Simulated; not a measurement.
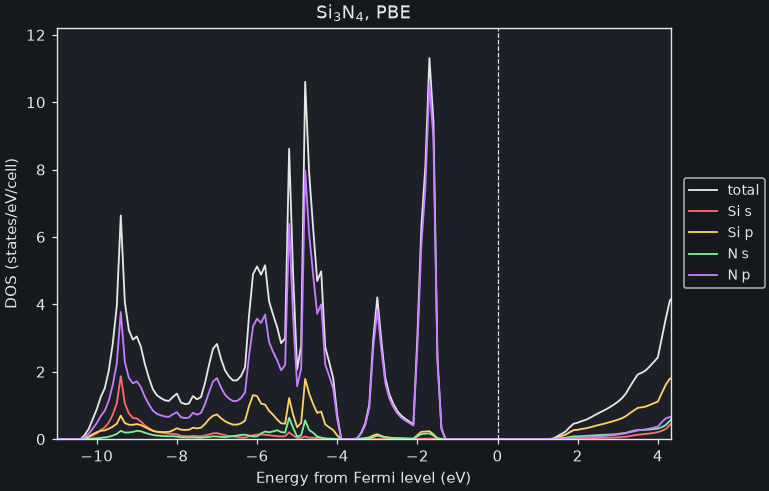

Density of states of Si₃N₄, space group P-43m (No. 215), 7 atoms in the cell (cubic a = 4.131 Å). Level of theory: PBE, all-electron LAPW, no spin polarisation, no spin-orbit coupling, 7×7×7 k mesh in the self-consistent step, Fermi-Dirac smearing of 0.05 eV. Energies are counted from the Fermi level. The partial curves are projected on atomic shells.

There is a gap; over the k points computed it is 2.72 eV. By projected weight, the top eV of the valence band is N p almost alone; the bottom eV of the conduction band is Si p (67 %) and N s (20 %).

The density of states comes from the program's own step for it, whose mesh and broadening can differ from those of the self-consistent step. LDA, GGA and most meta-GGA functionals understate gaps. The usual form of Si3N4 is hexagonal (α or β).

Cost: the run behind this (7 atoms in its input) took 20 s of wall time on 4 threads of Intel Xeon Platinum 8175M (Skylake/Cascade Lake), with a peak memory of 0.52 GiB. The host was shared, and the program was a development build.
